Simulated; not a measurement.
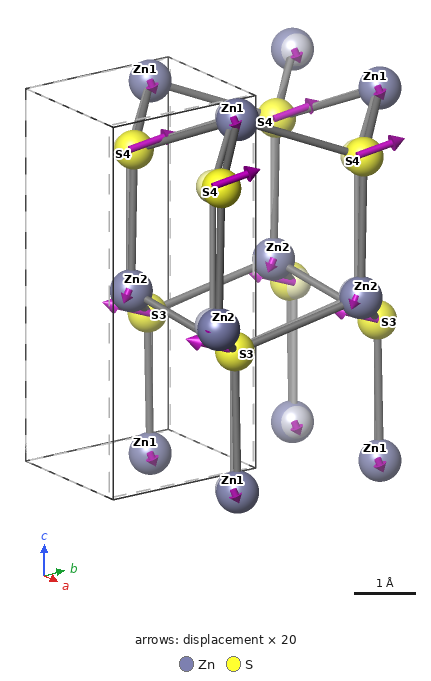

Crystalline ZnS (built on the wurtzite type) at its r2SCAN-relaxed geometry, drawn pale, and a changed version of it, drawn solid. The purple arrows show how the atoms are displaced (without the part that the change of the cell carries along), magnified 20 times. Style: ball-and-stick. Shown: the cell of the calculation, repeated 2 × 2 × 1 with one cell outlined, slightly off an axis.

These are results of DFT, HSE06, plane waves, PAW, not measurements. (plane-wave cutoff 420 eV; k-point mesh 6 × 6 × 4; occupations fixed; no spin polarisation)

### What was done to the structure, and with what result?

The cell is strained by +5.0 % along a and none across it (volume +5.0 %). The atoms were relaxed with r2SCAN under that strain, and this is a single point on that geometry. Energy change: +8.4 meV per atom. Pressure: 1.6 GPa before, −2.0 GPa after. The principal stresses (compression positive) are −0.6 GPa along c, −1.1 GPa along [1 2 0], −4.2 GPa along a. The largest forces, 0.014 eV/Å, act on S3 and S4. Among the bonded contacts that change: S–Zn 2.334 → 2.360 to 2.387 Å. The space group (tolerance 0.01 Å) goes from P6_3mc (No. 186) to Cmc2_1 (No. 36).

Of two timed runs behind this (HSE06 single point; inputs of 4 atoms), the shorter needed 3.9 min of wall time and the longer 6 min, on 2 threads (processor not recorded). Launch command: `dft run input.yaml --threads 2 --pin off --max-ram 2211MiB --backend cpu --events-out ev --progress --plain --runs-dir out`. The program was a development build.
